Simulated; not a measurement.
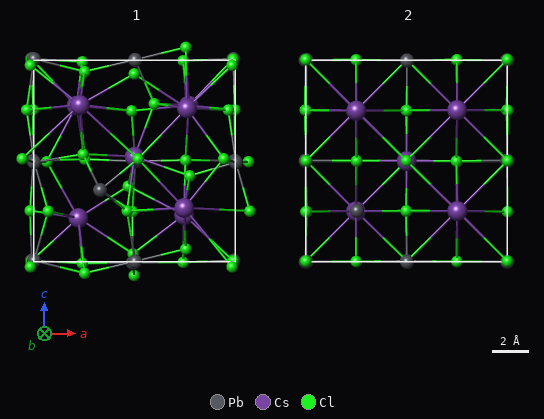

Two geometries of a defect cell of composition Pb$_{8}$Cs$_{8}$Cl$_{24}$, drawn at one scale. One is the start of a relaxation, the other its converged end. Style: ball-and-stick. Shown: the cell of the calculation (origin shifted), along the b axis.

These are results of an electronic-structure code, DFT, PBEsol, PAW, plane waves, not measurements. (plane-wave cutoff 420 eV; k-point mesh 1 × 1 × 1; mesh shifted by (0.25, 0.25, 0.25); no spin polarisation; atoms relaxed in a fixed cell; force threshold 0.03 eV/Å; at most 80 steps)

> Which of the two is the end point?

Structure 1 is the relaxed one. The energy falls by 5.519 eV per cell of the calculation in 24 geometry steps. The largest force component goes from 2.1 to 0.024 eV/Å. The atom that moves furthest is a Cl atom (1.50 Å along [−1 1 −3]). Largest moves by element: Cl 1.50 Å, Pb 1.43 Å, Cs 0.60 Å. The cell stays as it was. Some distances before and after: Cl–Cs 4.012 → 5.624 Å, Cl–Cs 3.961 → 5.341 Å, Cl–Cs 3.966 → 5.273 Å, Cl–Pb 3.935 → 2.715 Å. New near contacts form: Cl–Pb (3.91 → 2.96 Å), Cl–Pb (3.92 → 2.73 Å), Cl–Pb (3.93 → 2.71 Å), Cl–Pb (3.95 → 2.78 Å). Near contacts open: Cl–Cs (3.96 → 5.34 Å), Cl–Cs (3.97 → 5.27 Å), Cl–Cs (3.97 → 5.34 Å), Cl–Cs (4.01 → 5.62 Å). Among the angles between lasting bonds that change: Pb–Cl–Cs 179.1° → 115.6°, Pb–Cl–Cs 179.8° → 129.6°, Pb–Cl–Cs 179.5° → 135.9°.

The PBEsol relaxation behind this (40 atoms in its input) took 4.1 min of wall time on 7 threads of Arm Neoverse V2. Command: `dft run in.yaml --threads 7 --pin off --max-ram 13300MiB --runs-dir r --events-out ev --progress --plain`. The host was shared, so the time is rough. The program was a development build.
